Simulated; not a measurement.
# Thickness series of a CoSi2/ZnS/NiSi2 junction, part 4 of 5

Wanted: T(E), the conductance and its decay constant for CoSi2/ZnS/NiSi2. The lower electrode is CoSi2 fluorite(111), the upper one NiSi2 fluorite(111); the barrier is ZnS wurtzite(0001) (whole bilayers). In the first transport cell, after relaxation, the nearest pair of electrode and barrier is Si–S at 2.31 Å, along the normal, at the lower face and Si–Zn at 2.47 Å, along the normal, at the upper one. All share a net of side 3.82 Å, which strains the lower electrode by +0.8 %, the upper one by -0.5 % and the barrier by -0.8 %, against typed lattice constants near PBE's. The first steps treat the bulk electrodes alone.

PBE DFT, plane waves, PAW files (the session's first sound run).

So far. Step 4 (Relaxing the interfaces): The largest force component on a free atom ends at 0.026 eV/Å. The work functions of the outer faces are 5.39 and 4.97 eV.

## Step 5: Transmission over a wide range of energy

This step: PBE DFT, plane waves, PAW files; ballistic transmission by layer matching between semi-infinite leads.

System of this step: CoSi2/ZnS/NiSi2. The cell holds 55 atoms: 9 Co, 34 Si, 2 S, 2 Zn and 8 Ni. Its edges and angles: a = 3.820 Å, b = 3.820 Å, c = 73.606 Å, α = 90.0°, β = 90.0°, γ = 120.0°. Regions: left electrode, 26 atoms (9 Co and 17 Si); barrier, 4 atoms (2 S and 2 Zn); right electrode, 25 atoms (17 Si and 8 Ni). Vacuum lies along c.

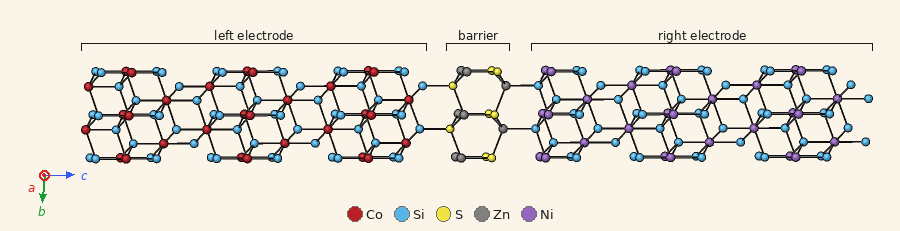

The cell of this step (cobalt red, silicon blue, sulfur yellow, zinc grey, nickel purple). 1×2×1 cells are drawn. Some periodic images of atoms are drawn too.

The relaxed core is set between ideal electrode layers (this cell holds 4 atomic planes between the electrodes; where that differs from the relaxed slab, whole periods were copied in or cut out without a new relaxation), which the solver continues as semi-infinite leads. A wide energy window on a coarse mesh (12×12) shows where the Fermi level lies against the barrier's bands; the projected density of states shows how far the metals' states reach in.

Contents of input.yaml:

```yaml
crystal:
  lattice:
    - [3.82, 0.0, 0.0]
    - [-1.91, 3.3082170425, 0.0]
    - [0.0, 0.0, 73.6057292302]
  atoms:
    - { symbol: Co, position: [0.66666667, 0.33333333, 0.0951012927] }
    - { symbol: Si, position: [0.0, 0.0, 0.1053678992] }
    - { symbol: Si, position: [0.66666667, 0.33333333, 0.1266141245] }
    - { symbol: Co, position: [0.0, 0.0, 0.1368807309] }
    - { symbol: Si, position: [0.33333333, 0.66666667, 0.1471473374] }
    - { symbol: Si, position: [0.0, 0.0, 0.1683935627] }
    - { symbol: Co, position: [0.33333333, 0.66666667, 0.1786601692] }
    - { symbol: Si, position: [0.66666667, 0.33333333, 0.1889267757] }
    - { symbol: Si, position: [0.33333333, 0.66666667, 0.2101730009] }
    - { symbol: Co, position: [0.66666667, 0.33333333, 0.2204396074] }
    - { symbol: Si, position: [0.0, 0.0, 0.2307062139] }
    - { symbol: Si, position: [0.66666667, 0.33333333, 0.2519524392] }
    - { symbol: Co, position: [0.0, 0.0, 0.2622190457] }
    - { symbol: Si, position: [0.33333333, 0.66666667, 0.2724856521] }
    - { symbol: Si, position: [0.0, 0.0, 0.2937318774] }
    - { symbol: Co, position: [0.33333333, 0.66666667, 0.3039984839] }
    - { symbol: Si, position: [0.66666667, 0.33333333, 0.3142650904] }
    - { symbol: Si, position: [0.33333333, 0.66666667, 0.3355113157] }
    - { symbol: Co, position: [0.66666667, 0.33333333, 0.3457779222] }
    - { symbol: Si, position: [0.0, 0.0, 0.3560445286] }
    - { symbol: Si, position: [0.66666667, 0.33333333, 0.3772907539] }
    - { symbol: Co, position: [0.0, 0.0, 0.3875573604] }
    - { symbol: Si, position: [0.33333333, 0.66666667, 0.3978239669] }
    - { symbol: Si, position: [0.0, 0.0, 0.4190701922] }
    - { symbol: Co, position: [0.33333333, 0.66666667, 0.4293367986] }
    - { symbol: Si, position: [0.66666667, 0.33333333, 0.4406466764] }
    - { symbol: S, position: [0.66666667, 0.33333333, 0.4720832188] }
    - { symbol: Zn, position: [0.0, 0.0, 0.4835218427] }
    - { symbol: S, position: [0.0, 0.0, 0.515169491] }
    - { symbol: Zn, position: [0.66666667, 0.33333333, 0.5268865999] }
    - { symbol: Si, position: [0.66666667, 0.33333333, 0.560500549] }
    - { symbol: Ni, position: [0.0, 0.0, 0.5708677928] }
    - { symbol: Si, position: [0.33333333, 0.66666667, 0.5818741624] }
    - { symbol: Si, position: [0.0, 0.0, 0.6029910838] }
    - { symbol: Ni, position: [0.33333333, 0.66666667, 0.6139974533] }
    - { symbol: Si, position: [0.66666667, 0.33333333, 0.6250038229] }
    - { symbol: Si, position: [0.33333333, 0.66666667, 0.6461207443] }
    - { symbol: Ni, position: [0.66666667, 0.33333333, 0.6571271138] }
    - { symbol: Si, position: [0.0, 0.0, 0.6681334834] }
    - { symbol: Si, position: [0.66666667, 0.33333333, 0.6892504048] }
    - { symbol: Ni, position: [0.0, 0.0, 0.7002567743] }
    - { symbol: Si, position: [0.33333333, 0.66666667, 0.7112631439] }
    - { symbol: Si, position: [0.0, 0.0, 0.7323800653] }
    - { symbol: Ni, position: [0.33333333, 0.66666667, 0.7433864348] }
    - { symbol: Si, position: [0.66666667, 0.33333333, 0.7543928044] }
    - { symbol: Si, position: [0.33333333, 0.66666667, 0.7755097258] }
    - { symbol: Ni, position: [0.66666667, 0.33333333, 0.7865160953] }
    - { symbol: Si, position: [0.0, 0.0, 0.7975224649] }
    - { symbol: Si, position: [0.66666667, 0.33333333, 0.8186393863] }
    - { symbol: Ni, position: [0.0, 0.0, 0.8296457558] }
    - { symbol: Si, position: [0.33333333, 0.66666667, 0.8406521254] }
    - { symbol: Si, position: [0.0, 0.0, 0.8617690468] }
    - { symbol: Ni, position: [0.33333333, 0.66666667, 0.8727754163] }
    - { symbol: Si, position: [0.66666667, 0.33333333, 0.8837817859] }
    - { symbol: Si, position: [0.33333333, 0.66666667, 0.9048987073] }
kpoints:
  mp_grid: { grid: [8, 8, 1] }
scf:
  occupations: { method: fermi_dirac, width: 0.1 }
  max_iter: 150
hamiltonian:
  xc: pbe
output:
  transmission:
    kmesh: [12, 12]
    e_range: [-3, 3]
    de: 0.1
    leads: [[11, 14], [41, 44]]
  dos: { projected: true, e_range: [-6, 5], de: 0.05 }
  write_potential: true
  write_density: true
  volumetric_format: npy
  elf: true
```

On the command line:

```console
dft run input.yaml --threads 8 --pin off --max-ram 24576MiB --backend cpu --events-out ev --progress --plain --runs-dir out
```

Numbers of over 12 decimals in the logs are rounded to 6 here.

What it wrote:

```text
[...]
Crystal: 55 atoms, lattice volume = 930.184 Å³
Basis set: ecut = 420 eV, 18125 PW (Γ)
Bands: 290, of which v1, the nominal top of the filled ones, is band 235 counted from 1 (234 counted from 0)
Symmetry: 6 space group operations
[...]
k-points: 10 of 64 (time reversal used)
[...]
SCF iter   1: F=—  HF=-122932.659942 eV  |F-HF|=—  |Δ(HF+E_count)|=         —  Δρ=1.74e-2  dr2=2.74e2  ethr=1.77e-3  ⟨swp⟩=9.1  Hψ=14830  notcnv=0  defer=118
[...]
SCF iter  12: F=-122932.075062 eV  HF=-122932.075062 eV  |F-HF|=8.06e-8  |Δ(HF+E_count)|=   5.78e-8  Δρ=3.00e-6  dr2=8.94e-8  ethr=2.13e-11  ⟨swp⟩=18.3  Hψ=15468  notcnv=0
SCF 1 converged in 12 iterations: F = -122932.075062 eV  dr2 = 8.94e-8
[...]
transmission: 143 of 1387 steps passed
transmission: 279 of 1387 steps passed
[...]
transmission: 1387 of 1387 steps passed
WARN: The output density's exchange-correlation potential varies sharply where the density is thin. Do not read a vacuum level from v_tot or v_xc, or from such a field of the output density. On a cell that repeats whose density bears no net charge and no dipole along the vacuum's axis use v_es (v_loc + v_h of the components); under efield.dipole_correction with no amplitude use v_es + v_field, which holds any externa [...]
SCF converged after 12 iterations
Free energy (F): -122932.075062 eV
[...]
Internal energy: -122931.402413 eV  (E = F + TS)
E sigma→0 (E₀):  -122931.738737 eV
Entropy (-TS):   -0.672649 eV (-12.230 meV/atom)
Fermi energy:    8.945665 eV
[...]
--- Band table (eV; the first three rows and the last of 10) ---
  k-point 0: bands = [... 231 lower, 10.2098, 10.2278, 10.4291, 10.4291, 10.4517, 10.5784, 10.6257, 10.6257, ... 51 higher]
  k-point 1: bands = [... 231 lower, 9.7898, 9.8758, 9.8955, 9.9340, 10.0367, 10.1319, 10.1599, 10.2988, ... 51 higher]
  k-point 2: bands = [... 231 lower, 8.9968, 9.0733, 9.0805, 9.1203, 9.3116, 9.4742, 9.5065, 9.5312, ... 51 higher]
  k-point 9: bands = [... 231 lower, 8.2383, 8.2541, 8.3245, 8.3718, 8.4296, 8.4525, 8.4860, 8.5150, ... 51 higher]
--- Transmission ---
  basis      : 109 plane waves across, 73 finite elements along
  points     : 19, standing for a mesh of 12 x 12
  energies   : 61 from -3.000000 to 3.000000 eV about the Fermi level, 0.100000 eV apart; the leads are filled to 0.000000 eV, and channels, transmission and decay are at 0.000000 eV
  crystal 0  : Si2Co1, at the sites [11, 14], period 3.0752 Å, over 25.63 Å; its Hamiltonian steps by up to 5.6 meV
    offset         : up to 0.0000 Å between an atom of the period and one for which it stands
    channels       : 1.270833e0 a spin
    conductance    : none, the energies end too early or step too widely for 300 K: set another output.transmission.e_range or a lower de, or, where they end at an eighth of basis.ecutwfc, a higher one
    slowest decay  : 0.1304 /Å at (0.4167, 0.0833)
  crystal 1  : Si2Ni1, at the sites [41, 44], period 3.1746 Å, over 25.40 Å; its Hamiltonian steps by up to 7.4 meV
[...]
channels       : 1.076389e0 a spin
[...]
slowest decay  : 0.0715 /Å at (0.2500, 0.1667)
  junction   : crystal 0 to crystal 1, 20.84 to 53.13 Å
    transmission   : 1.211199e-1 a spin
[...]
```

Wall time 4.1 min (8 threads of Arm Neoverse V1, shared host); peak memory 9.9 GiB.

The column dr2 measures how far the density is from self-consistency, as an energy; F and HF (Harris–Foulkes) agree once it is small.

Numbers from this step:

| Quantity | Value |
| --- | --- |
| free energy | -122932.0751 eV |
| Fermi energy | 8.946 eV |
| level to which the leads are filled | 0 eV from the Fermi level |
| transmission at the Fermi level (a spin, zone mean) | 0.1211 |
| channels of the lower lead | 1.271 |
| channels of the upper lead | 1.076 |
| potential step in the lower lead | 5.6 meV |
| potential step in the upper lead | 7.4 meV |

One spin. The transmission, zone mean by energy, zero at the Fermi level:

```
energy (eV)  transmission, zone mean
     -3.000                    0.303
     -2.900                    0.331
     -2.500                    0.147
     -2.000                    0.145
     -1.900                    0.213
     -1.500                   0.0798
     -1.400                    0.136
     -1.000                   0.0649
     -0.500                   0.0359
      0.000                    0.121
      0.500                   0.0477
      1.000                   0.0280
      1.500                   0.0448
      2.000                   0.0875
      2.500                    0.477
      3.000                    0.219
```

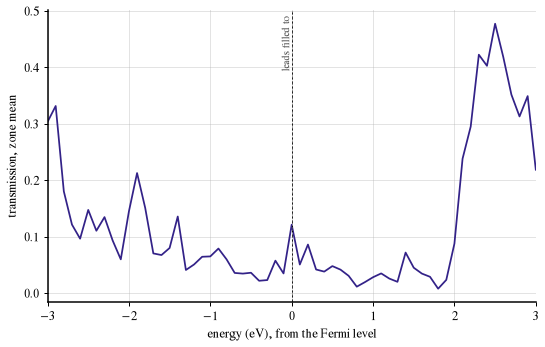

Transmission, zone mean against energy.

One spin. Table of open channels, zone mean by energy, zero at the Fermi level:

```
energy (eV)  lower lead  upper lead
     -3.000        1.52        1.15
     -2.500        1.15        1.67
     -2.000        1.41        1.80
     -1.500        1.57        1.57
     -1.000        1.63        1.02
     -0.500        1.79       0.688
      0.000        1.27        1.08
      0.500       0.979        1.58
      1.000       0.556        2.13
      1.500       0.556        1.36
      2.000        1.26        1.54
      2.500        1.79        2.76
      3.000       0.708        2.67
```

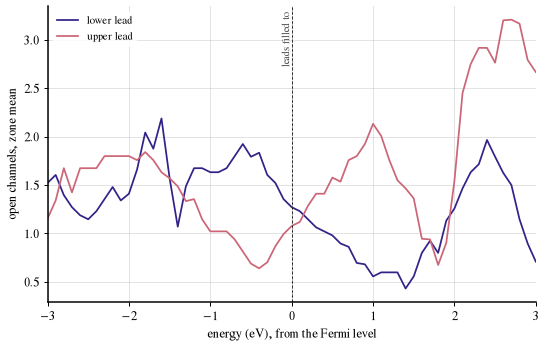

Open channels, zone mean, plotted against energy.

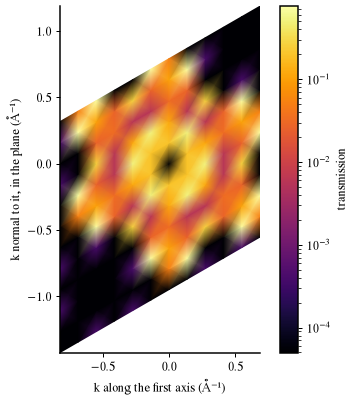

Transmission over k1 and k2. At 0.0000 eV from the Fermi level; zeros and values more than six decades under the largest are shown at that floor.

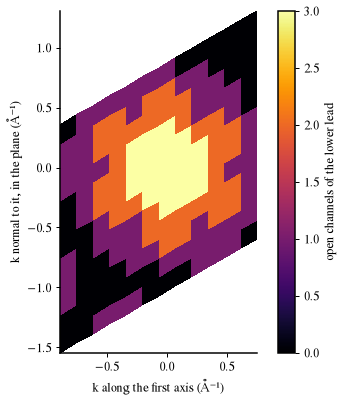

Open channels of the lower lead over k1 and k2. At 0.0000 eV from the Fermi level.

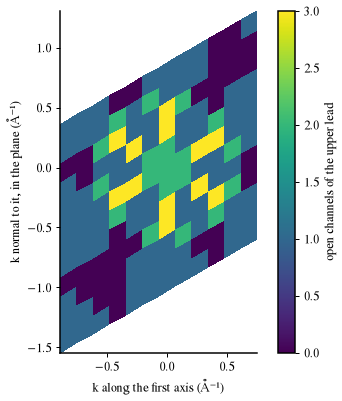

Open channels of the upper lead over k1 and k2. At 0.0000 eV from the Fermi level.

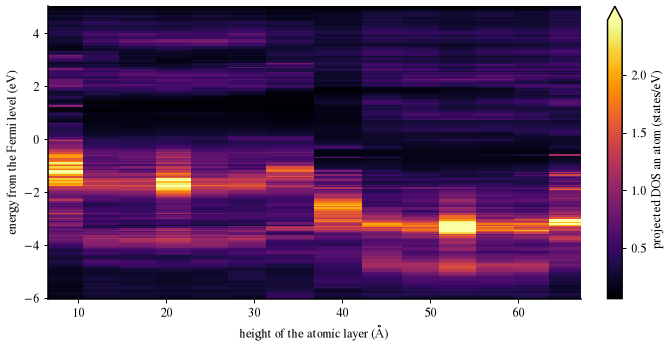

Projected DOS an atom over height of the atomic layer and energy from the Fermi level. Layers: Co Si Si Co Si Si Co Si Si Co Si Si Co Si Si Co Si Si Co Si Si Co Si Si Co Si S Zn S Zn Si Ni Si Si Ni Si Si Ni Si Si Ni Si Si Ni Si Si Ni Si Si Ni Si Si Ni Si Si; projections on atoms miss part of the total, and the computed bands can run out at the top of the range; a column is the mean of 4 neighbouring layers, the last of those left over.

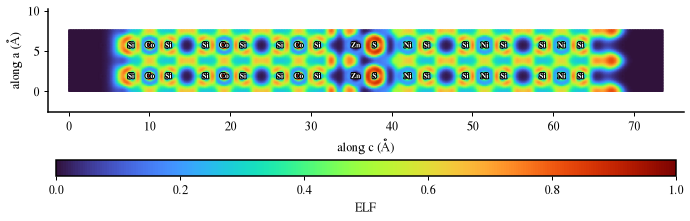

ELF in the ca plane at fractional y = 0.000, with atoms of Si and Co and Zn and S and Ni within 0.2 Å of it. It is the smooth field of the valence electrons, not physical close to the nuclei. The map starts off the cell's origin, so that atoms lie inside it.

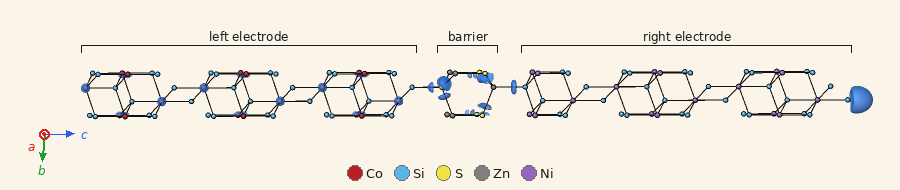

Surface of ELF = 0.85.

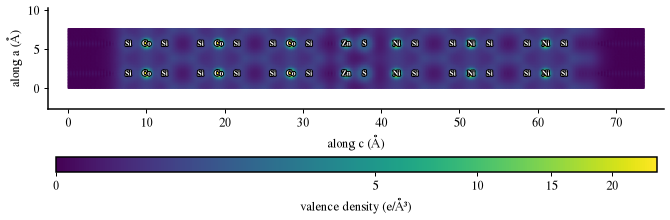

Valence density in the ca plane at fractional y = 0.000, with atoms of Si and Co and Zn and S and Ni within 0.2 Å of it. It is the smooth field of the valence electrons, not physical close to the nuclei. The map starts off the cell's origin, so that atoms lie inside it. The colour scale is stretched toward low values.

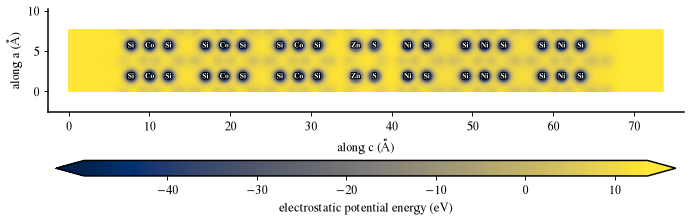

Electrostatic potential energy in the ca plane at fractional y = 0.000, with atoms of Si and Co and Zn and S and Ni within 0.2 Å of it. With pseudopotentials it is smooth inside the atoms' cores, unlike the true potential. The map starts off the cell's origin, so that atoms lie inside it.

At the Fermi level the transmission is 0.12, as a zone mean for one spin on this coarse mesh. At the Fermi level the layers of this cell's barrier hold from 0.041 to 0.16 states an eV and atom. In the worse lead the potential repeats within 7.4 meV, which the program lets pass.

## Step 6: Conductance, 55 atoms

The conductance needs T(E) within ten thermal energies of the Fermi level, on steps under 1.5 kT, and a finer mesh (24×24), since the current can rest on few wavevectors.

Changes to input.yaml since step 5:

```diff
@@ -70,10 +70,5 @@
   transmission:
-    kmesh: [12, 12]
-    e_range: [-3, 3]
-    de: 0.1
+    kmesh: [24, 24]
+    e_range: [-0.26, 0.27]
+    de: 0.0375
     leads: [[11, 14], [41, 44]]
-  dos: { projected: true, e_range: [-6, 5], de: 0.05 }
-  write_potential: true
-  write_density: true
-  volumetric_format: npy
-  elf: true
```

What it wrote:

```text
[...]
Crystal: 55 atoms, lattice volume = 930.184 Å³
Basis set: ecut = 420 eV, 18125 PW (Γ)
Bands: 290, of which v1, the nominal top of the filled ones, is band 235 counted from 1 (234 counted from 0)
Symmetry: 6 space group operations
[...]
k-points: 10 of 64 (time reversal used)
[...]
SCF iter   1: F=—  HF=-122932.659942 eV  |F-HF|=—  |Δ(HF+E_count)|=         —  Δρ=1.74e-2  dr2=2.74e2  ethr=1.77e-3  ⟨swp⟩=9.1  Hψ=14830  notcnv=0  defer=118
[...]
SCF iter  12: F=-122932.075062 eV  HF=-122932.075062 eV  |F-HF|=8.06e-8  |Δ(HF+E_count)|=   5.78e-8  Δρ=3.00e-6  dr2=8.94e-8  ethr=2.13e-11  ⟨swp⟩=18.3  Hψ=15468  notcnv=0
SCF 1 converged in 12 iterations: F = -122932.075062 eV  dr2 = 8.94e-8
[...]
transmission: 326 of 3233 steps passed
transmission: 652 of 3233 steps passed
[...]
transmission: 3233 of 3233 steps passed
SCF converged after 12 iterations
Free energy (F): -122932.075062 eV
[...]
Internal energy: -122931.402413 eV  (E = F + TS)
E sigma→0 (E₀):  -122931.738737 eV
Entropy (-TS):   -0.672649 eV (-12.230 meV/atom)
Fermi energy:    8.945665 eV
[...]
--- Band table (eV; the first three rows and the last of 10) ---
  k-point 0: bands = [... 231 lower, 10.2098, 10.2278, 10.4291, 10.4291, 10.4517, 10.5784, 10.6257, 10.6257, ... 51 higher]
  k-point 1: bands = [... 231 lower, 9.7898, 9.8758, 9.8955, 9.9340, 10.0367, 10.1319, 10.1599, 10.2988, ... 51 higher]
  k-point 2: bands = [... 231 lower, 8.9968, 9.0733, 9.0805, 9.1203, 9.3116, 9.4742, 9.5065, 9.5312, ... 51 higher]
  k-point 9: bands = [... 231 lower, 8.2383, 8.2541, 8.3245, 8.3718, 8.4296, 8.4525, 8.4860, 8.5150, ... 51 higher]
--- Transmission ---
  basis      : 109 plane waves across, 53 finite elements along
  points     : 61, standing for a mesh of 24 x 24
  filling    : by the input's occupations and mesh, since the crystals that have channels conduct as metals do. If one of these is a semiconductor, that mesh has misplaced its level
[...]
filled         : 12.7 meV over the level at which it is neutral
    channels       : 1.328125e0 a spin
    conductance    : 8.0758e14 S/m² at 300 K; may be off by some 0.0 % by where its bands' edges are placed, 4.1 % from the k-mesh, 0.8 % from the distance to neutral
    slowest decay  : 0.0489 /Å at (0.4167, 0.0417)
[...]
filled         : 20.0 meV under the level at which it is neutral
    channels       : 1.019097e0 a spin
[...]
slowest decay  : 0.0263 /Å at (0.2917, 0.1667)
  junction   : crystal 0 to crystal 1, 20.84 to 53.13 Å
    transmission   : 6.734545e-2 a spin
    conductance    : 3.6776e13 S/m² at 300 K (5.3002e13 on every other point, 3.4906e13 on every other energy)
    error estimate : 5.1 % from the energy spacing and 0.0 % from band edges of the leads and from resonances (wavevectors taken as independent; lower de), 37.6 % from the k-mesh, 14.1 % from the steps of its leads' Hamiltonians or their offsets (lay more layers), 1.7 % from the distance to neutral
    resistance     : 2.5795e-2 Ω µm² beyond half of each lead's own
```

It took 4.3 min on 8 threads; peak memory 9.4 GiB.

This step gave:

| Item | Value |
| --- | --- |
| transmission at the Fermi level (a spin, zone mean) | 0.06735 |
| channels of the lower lead | 1.328 |
| channels of the upper lead | 1.019 |
| ballistic conductance of the lower lead | 8.08e14 S/m² |
| ballistic conductance of the upper lead | 6.43e14 S/m² |
| junction conductance | 3.68e13 S/m² |
| error estimates by source, in the log's order | 5.1, 0, 37.6, 14.1, 1.7 % |
| resistance-area product beyond the leads | 0.02579 Ω um² |

One spin. Transmission, zone mean against energy, zero at the Fermi level:

```
energy (eV)  transmission, zone mean
     -0.260                   0.0452
     -0.223                   0.0390
     -0.185                   0.0609
     -0.147                   0.0388
     -0.110                   0.0569
     -0.072                   0.0530
     -0.035                   0.0516
      0.003                   0.0673
      0.040                   0.0587
      0.077                   0.0576
      0.115                   0.0712
      0.152                   0.0683
      0.190                   0.0648
      0.228                   0.0592
      0.265                   0.0684
```

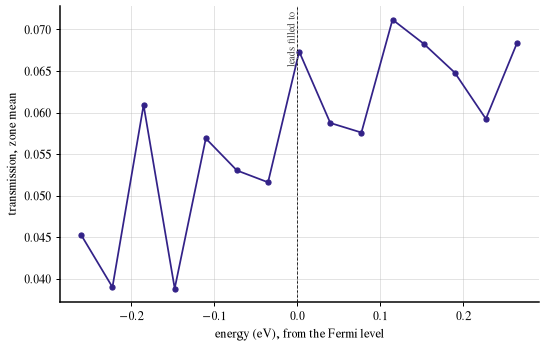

Transmission, zone mean, plotted against energy.

One spin. Table of open channels, zone mean by energy, zero at the Fermi level:

```
energy (eV)  lower lead  upper lead
     -0.260        1.59       0.811
     -0.223        1.53       0.852
     -0.185        1.48       0.894
     -0.147        1.44       0.936
     -0.110        1.44        1.01
     -0.072        1.38        1.03
     -0.035        1.35        1.04
      0.003        1.33        1.02
      0.040        1.29        1.06
      0.077        1.21        1.09
      0.115        1.20        1.13
      0.152        1.20        1.18
      0.190        1.20        1.25
      0.228        1.13        1.24
      0.265        1.15        1.30
```

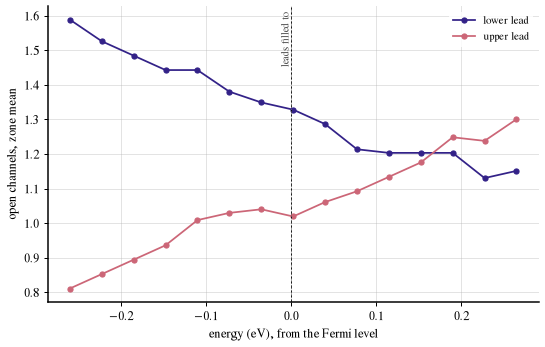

Open channels, zone mean, plotted against energy.

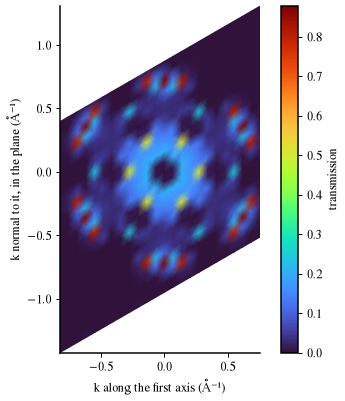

Transmission over k1 and k2. At 0.0025 eV from the Fermi level.

G = 3.7e13 S/m² (1/G = 0.0272 Ω µm²). The largest error estimate is 38 %, from the mesh across the current. In the worse lead the potential repeats within 7.4 meV, which the program lets pass, though it still puts 14 % of error on the junction's conductance through them. By hand, Landauer's formula with T at one energy: G = (e²/h) ΣT / A = 3.874e-5 S × 0.135 / 12.64 Å² = 4.1e13 S/m², with T summed over both spins. The printed value averages T over the Fermi window and is 0.89 times this.

(Continued in part 5 of 5.)

[Logs are printed without paths, hosts, clocks, repeated set-up lines and the standing remarks that a program may print on its own settings, such as how far it seeks lower states.]

[Hosts, paths, dates, database ids (printed as entryN), source tags and the programs' standing remarks are cut or masked in the printed files.]
